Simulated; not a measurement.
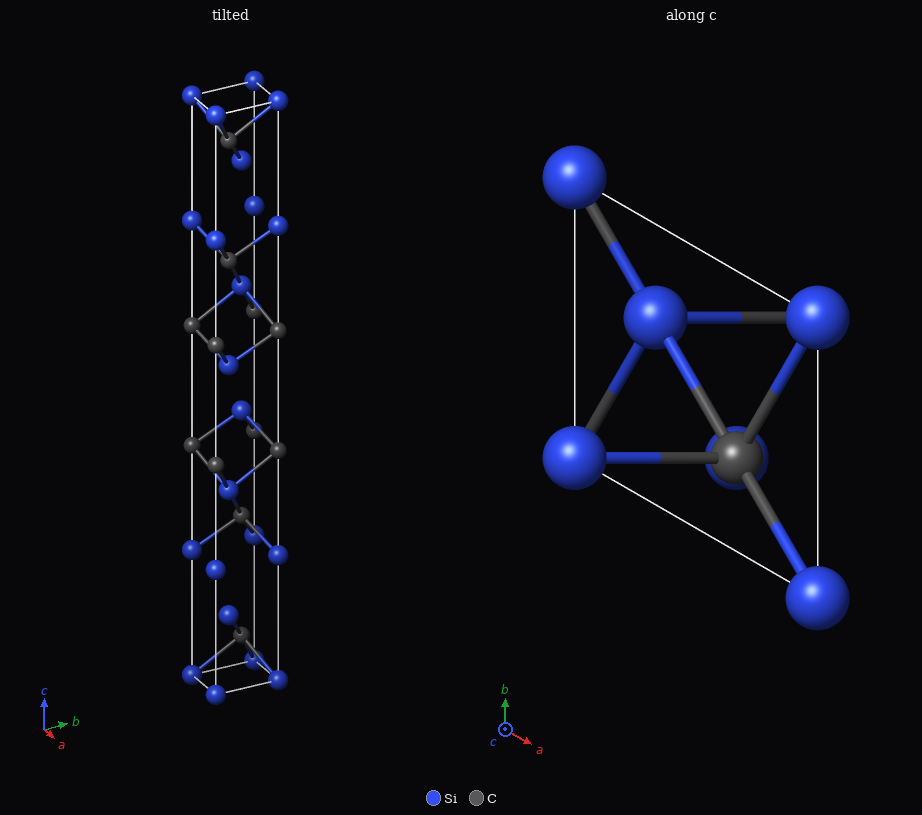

An orthographic ball-and-stick view of the structure, slightly off an axis and along the c axis. The frame is the conventional unit cell; atoms at its boundary are shown with their periodic copies. Cell: a = 2.95 Å, b = 2.95 Å, c = 19.76 Å, α = 90.00°, β = 90.00°, γ = 120.00°.

Its origin is a structure type filled with these elements by a generator (whether the compound takes this form wasn't checked). Earlier steps of the study, as a rule a relaxation of our own, may have changed the cell and positions, so they can lie some per cent off the listed ones. A calculation with the program used it as input.

Q: Describe the crystal.

A: Formula: Si3C2. Symmetry: R-3m (No. 166), rhombohedral (trigonal R) lattice. The cell comprises 3 formula units: 9 Si, 6 C. Neighbours within bonding distance: Si 3 to 6 (mean 4.0) and C 6.

Results below were computed with an electronic-structure code, DFT PBE, scalar-relativistic, plane waves, PAW; the settings were a kinetic-energy cutoff of 420 eV, k-points about 0.21 Å⁻¹ apart, Gaussian smearing of 0.1 eV, no spin polarisation.

Q: Is the electronic structure metallic or gapped?

A: No gap: in this calculation bands cross the Fermi level.

Q: How charged are the atoms, by the Bader scheme?

A: Si +1.47 to +2.27 e; C -2.60 e.

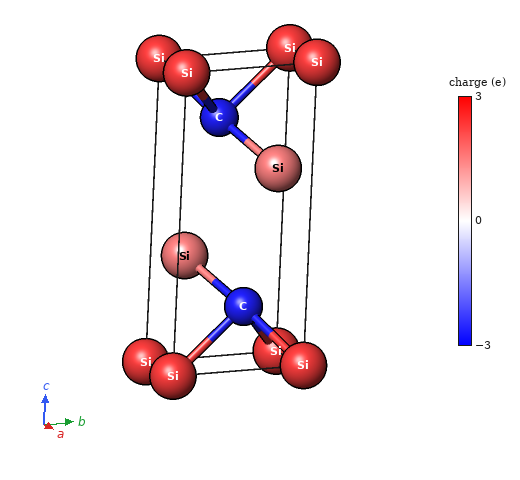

The atoms coloured by those charges. The run's cell of 5 atoms is drawn in a reduced setting, so axes and origin can differ from the first picture.

Q: Is this the optimised geometry for these settings?

A: Yes. All forces vanish to within 0.01 eV/Å. The pressure is 0.0 GPa, close to zero.

Timing: the PBE single point behind this (5 atoms in its input) needed 3.1 min of wall time on one thread of Intel Xeon at 2.5 GHz (Skylake/Cascade Lake), with a peak memory of 0.5 GiB. The command was `dft run input.yaml --threads 1 --pin off --max-ram 2560MiB --backend cpu --events-out ev --progress --plain --runs-dir out`. The host was shared with other jobs. The program was a development build.
